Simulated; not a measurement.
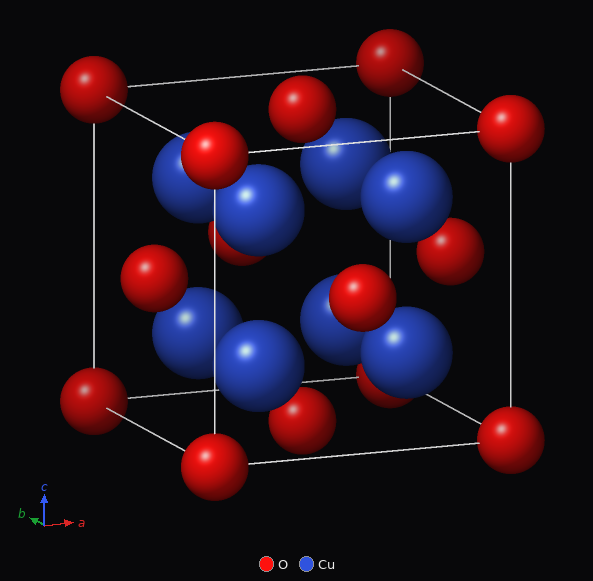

A spheres-only rendering, viewed slightly off an axis. The wireframe shows the drawn cell (a repeat of the simulation cell). Cell: a = 5.17 Å, b = 5.17 Å, c = 5.17 Å, α = 90.00°, β = 90.00°, γ = 90.00°.

Starting structure: a structure type filled with these elements by a generator (whether the compound takes this form wasn't checked). Earlier steps of the study may have refined or changed the cell and positions. The program was used for an electronic-structure calculation on it.

> Caption:

The structure is one of Cu$_{2}$O. Within 0.01 Å the space group is Fm-3m (No. 225), face-centred cubic: antifluorite. The cell comprises 4 formula units: 8 Cu, 4 O. The O atoms are each bonded to eight Cu in a cubic arrangement at about 2.2 Å. Each Cu is bonded to four O in a tetrahedral arrangement at about 2.2 Å. Not all metal-metal contacts are counted.

Computational set-up: unnamed code, DFT PBE, scalar-relativistic, plane waves, PAW, plane-wave cutoff 420 eV, k-points about 0.14 Å⁻¹ apart, Gaussian smearing of 0.1 eV, no spin polarisation.

> Predict the gap.

A metal: bands cross the Fermi level.

> What net charge does each kind of atom have (Bader)?

Cu +0.53 e; O -1.06 e.

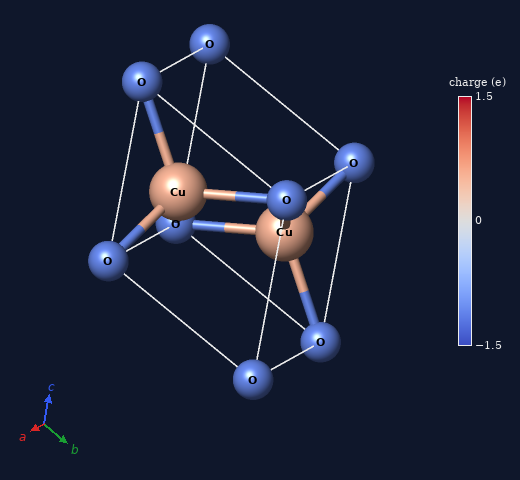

The atoms coloured by those charges. The run's cell of 3 atoms is drawn, so axes and origin can differ from the first picture.

> Do the forces and the stress vanish for this geometry?

Yes. All forces vanish to within 0.01 eV/Å. The pressure is 0.0 GPa, close to zero.

Run time: the PBE single point behind this (3 atoms in its input) took 1.9 min of wall time on one thread of Arm Neoverse N1, with a peak memory of 0.79 GiB. Launch command: `dft run input.yaml --threads 1 --pin off --max-ram 2048MiB --backend cpu --events-out ev --progress --plain --runs-dir out`. The host was shared, so the time is rough. The program was a development build.
